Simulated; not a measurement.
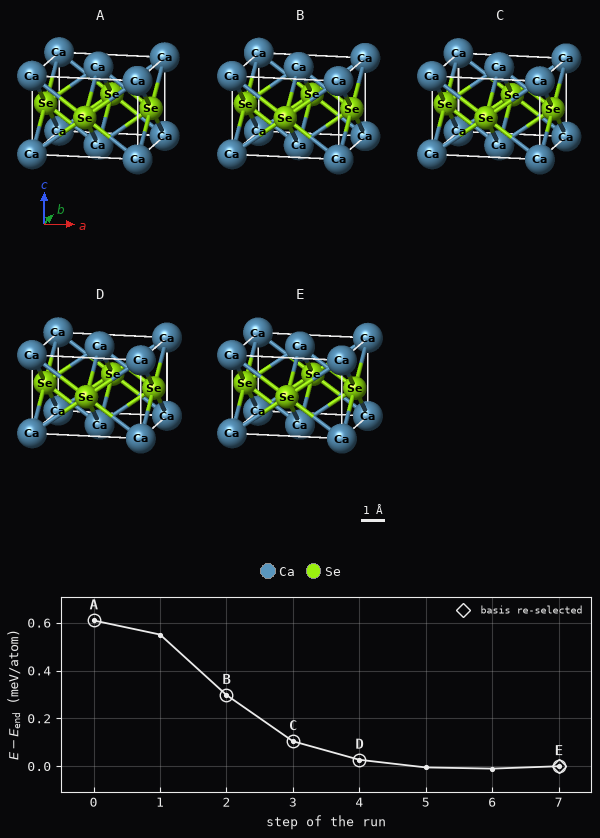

Frames of a relaxation of a crystal of CaSe (a generated structure, set up in Cmmm), marked on the history of the run. A ball-and-stick model of the conventional cell (2 times the calculation's cell), seen slightly off an axis. Lengths and directions refer to the drawn axes.

Computed with DFT PBE+D3(BJ), scalar-relativistic, plane waves, PAW. Set-up: plane-wave cutoff 420 eV; k-point mesh 8 × 8 × 8; occupations gaussian; smearing width 0.02 eV; no spin polarisation; cell and atoms relaxed; force threshold 0.01 eV/Å; at most 80 steps.

Q: Describe the path.

A: The energy falls by 0.6 meV per atom in 6 accepted moves (7 points after the start). All forces vanish by symmetry, so only the cell relaxes. Pressure: −0.08 GPa at the start and 0.00 GPa at the end. At 1 point the geometry stayed and the basis and grid were re-selected for the new cell (energy shift of less than 0.05 meV per atom at most each time). No atom moves by more than 0.005 Å relative to the cell. Cell: a 4.869 → 5.070 Å (+4.1 %), b 5.314 → 5.088 Å (−4.3 %), c 3.605 → 3.591 Å (−0.4 %). Volume −0.7 %. Some distances before and after: Ca–Se 3.211 → 3.114 Å, Ca–Se 3.029 → 3.107 Å. The space group, which depends on the tolerance, stays Cmmm (No. 65). Energy changes below include the shifts from bases selected anew. From step 0 to 2: volume −0.6 %, energy −0.3 meV per atom. From step 2 to 3: volume −0.2 %, energy −0.2 meV per atom. From step 3 to 4: energy −0.1 meV per atom. From step 4 to 7: volume +0.1 %, energy 0.0 meV per atom.

| step | E − E(0), meV/atom | pressure, GPa | volume, Å³/atom | note |
| --- | --- | --- | --- | --- |
| 0 | 0.00 | -0.08 | 23.318 |  |
| 1 | -0.06 | 0.01 | 23.272 |  |
| 2 | -0.31 | 0.13 | 23.176 |  |
| 3 | -0.51 | 0.13 | 23.133 |  |
| 4 | -0.58 | 0.09 | 23.133 |  |
| 5 | -0.61 | -0.01 | 23.164 |  |
| 6 | -0.62 | 0.01 | 23.158 |  |
| 7 | -0.61 | 0.00 | 23.158 | same geometry, new basis |

Time and hardware: the PBE+D3(BJ) cell relaxation behind this (2 atoms in its input) took 51 s of wall time on one thread of AMD EPYC 7R43 (Zen 3), with a peak memory of 0.44 GiB. Launch command: `dft run input.yaml --threads 1 --pin off --max-ram 2048MiB --backend cpu --events-out ev --progress --plain --runs-dir out`. The host was shared, and the program was a development build.
